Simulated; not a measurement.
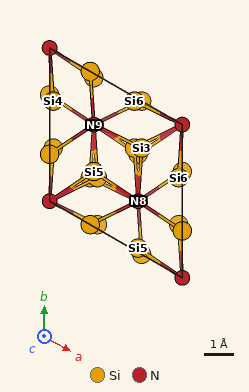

This is the input geometry for a relaxation of crystalline Si3N2 (built on the corundum_167 type) (coarse preliminary run). Style: ball-and-stick. Shown: the conventional cell (3 times the calculation's cell), along the c axis. Lengths and directions refer to the drawn axes.

Case: anti-corundum type (R-3c, No. 167).

These are results of DFT PBE, scalar-relativistic, plane waves, PAW, not measurements.

Input
```yaml
crystal:
  lattice:
    - [2.667457493, 1.5400573016, 4.8551732109]
    - [-2.667457493, 1.5400573016, 4.8551732109]
    - [0.0, -3.0801146033, 4.8551732109]
  atoms:
    - { symbol: Si, position: [0.05625, 0.44375, 0.75] }
    - { symbol: Si, position: [0.75, 0.05625, 0.44375] }
    - { symbol: Si, position: [0.44375, 0.75, 0.05625] }
    - { symbol: Si, position: [0.94375, 0.55625, 0.25] }
    - { symbol: Si, position: [0.25, 0.94375, 0.55625] }
    - { symbol: Si, position: [0.55625, 0.25, 0.94375] }
    - { symbol: "N", position: [0.85218, 0.85218, 0.85218] }
    - { symbol: "N", position: [0.64782, 0.64782, 0.64782] }
    - { symbol: "N", position: [0.14782, 0.14782, 0.14782] }
    - { symbol: "N", position: [0.35218, 0.35218, 0.35218] }
basis:
  ecutwfc: 420
kpoints:
  mp_grid: { grid: [6, 6, 6] }
hamiltonian:
  xc: pbe
scf:
  occupations: { method: gaussian, width: 0.1 }
  lower_state_search: "off"
output:
  forces: true
  stress: true
  eigenvalues: true
relax:
  adjacent_minimum: "off"
  f_tol: 0.04
  max_steps: 70
  cell: { stress_tol: 0.4 }
```

Launched with:
```bash
dft run input.yaml --threads 1 --pin off --max-ram 2560MiB --backend cpu --events-out ev --progress --plain --runs-dir out
```

Question: Predict the outcome.

Answer: After 13 accepted moves (15 points after the start) the energy has fallen by 447 meV per atom. The largest force component goes from 0.86 to 0.0058 eV/Å. Pressure: −1.02 GPa at the start and 0.02 GPa at the end. The SCF was repeated twice at an unchanged geometry on a basis and grid sized afresh for the cell, which shifted the energy by 12.8 meV per atom at most. The largest moves relative to the cell, 1.17 Å, are those of Si1, Si2, Si3, Si4, Si5 and Si6. Si5 goes along −b. By element the largest moves are Si 1.17 Å, N 0.22 Å. The drawn cell changes as follows: a = b 5.335 → 6.022 Å (+12.9 %), c 14.566 → 12.017 Å (−17.5 %); the volume changes by +5.1 %. Among the contacts that change: Si1–Si2 2.830 → 5.215 Å, Si1–N7 2.210 → 3.342 Å, Si1–Si4 2.937 → 4.012 Å, Si1–Si5 3.055 → 2.652 Å. Bond angles that change, for instance: N9–Si3–N10 120.4° → 180.0°, Si1–N10–Si2 101.2° → 111.2°. The space group (tolerance 0.01 Å) goes from R-3c (No. 167) to R-3m (No. 166).

Step by step:

```tsv
step	E − E(0), meV/atom	largest force component, eV/Å	pressure, GPa	volume, Å³/atom	note
0	0.00	0.8626	-1.02	11.967	
1	-42.04	0.5711	-2.95	11.880	
2	-64.46	0.6857	-2.60	11.293	
3	-73.60	0.2302	-0.91	11.290	
4	-82.47	0.3085	-0.25	11.275	
5	-123.64	0.3269	5.35	11.242	
6	-152.41	0.6111	-1.27	11.883	
7	-228.47	0.8000	-2.61	12.293	
8	-352.12	0.5274	-1.34	12.603	
9	-416.17	0.3113	0.07	12.533	
10	-432.44	0.0629	-0.67	12.521	
11	-433.97	0.0380	-0.10	12.514	
12	-446.77	0.0528	1.01	12.514	same geometry, new basis
13	-446.93	0.0035	-0.39	12.631	
14	-447.10	0.0057	0.02	12.582	
15	-447.22	0.0058	0.02	12.582	same geometry, new basis
```

Final geometry:

```xyz
10
Lattice="3.0112 1.7385 4.0057 -3.0112 1.7385 4.0057 0.0000 -3.4770 4.0057" Properties=species:S:1:pos:R:3 pbc="T T T"
Si   -0.0001   -1.7385    5.0072
Si    1.5056    0.8692    5.0072
Si   -1.5055    0.8693    5.0072
Si    0.0001    1.7385    7.0101
Si   -1.5056   -0.8692    7.0101
Si    1.5055   -0.8693    7.0101
N     0.0000    0.0000   10.4633
N     0.0000    0.0000    7.5626
N     0.0000    0.0000    1.5540
N     0.0000    0.0000    4.4546
```

The end point in the same view:

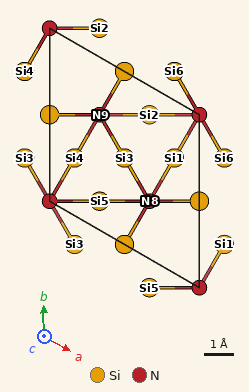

The PBE cell relaxation behind this (10 atoms in its input) took 1.9 min (wall time) on one thread of Intel Xeon Platinum 8375C (Ice Lake), with a peak memory of 0.48 GiB. The host was shared, so the time is rough. The program was a development build.
